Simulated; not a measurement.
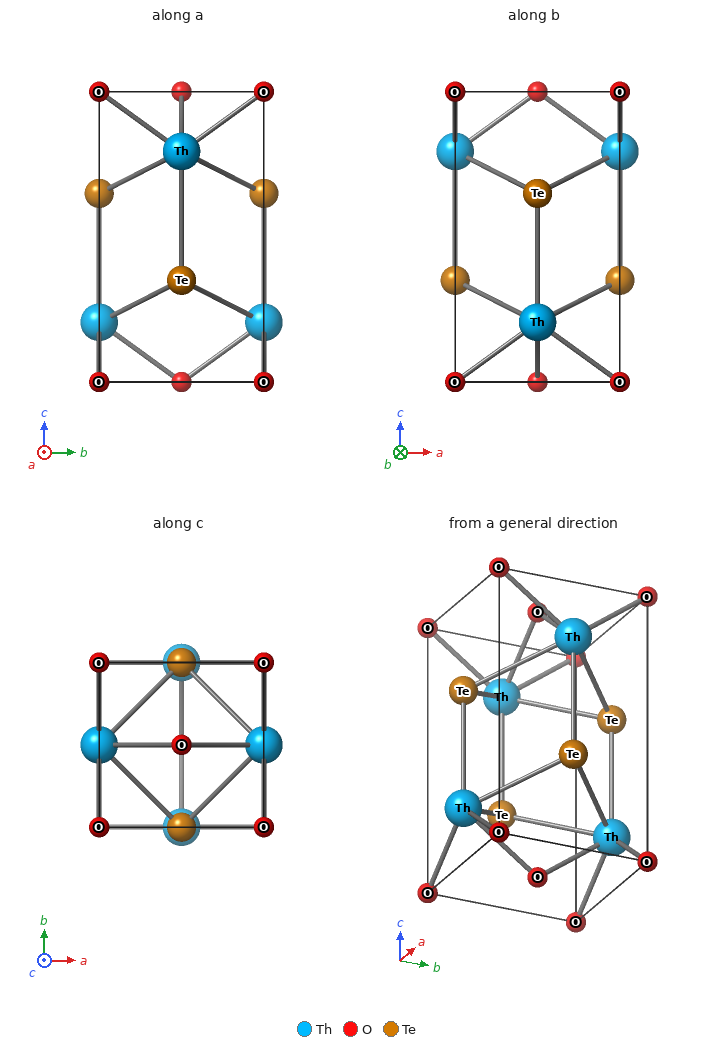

Drawn in the ball-and-stick manner and seen along the a axis, along the b axis, along the c axis and from a general direction. The conventional unit cell is drawn as a box.

Bonds shown: O–Th up to 3.34 Å, Te–Th up to 4.07 Å (cut-off distances).

Question: Count the atoms and give the formula.

Answer: ThTeO. The cell holds 2 Th, 2 Te, 2 O, counting shared atoms by their share.

Question: What space-group symmetry does the structure have?

Answer: P4/nmm (No. 129), with Th on 2c, O on 2a and Te on 2c.

Question: Which prototype does it follow?

Answer: PbFCl type.

Question: Describe the connectivity.

Answer: The bonds build a three-dimensional framework.

Its origin is a structure type known for this compound. Earlier steps of the study may have refined or changed the cell and positions. It went into a calculation with the program.

At this level of theory the cell isn't at rest (stretched, at -12 GPa and force components up to 4.4 eV/Å), so its distances can differ from those at equilibrium, the more so the softer the solid.

Run time: a run of the PBEsol single point behind this (6 atoms in its input) needed 2.5 s on 4 threads of Arm Neoverse V1, with a peak memory of 0.53 GiB. Launch command: `dft run input.yaml --threads 4 --pin off --max-ram 8192MiB --backend cpu --events-out ev --progress --plain --runs-dir out`. The host was shared, and the program was a development build.
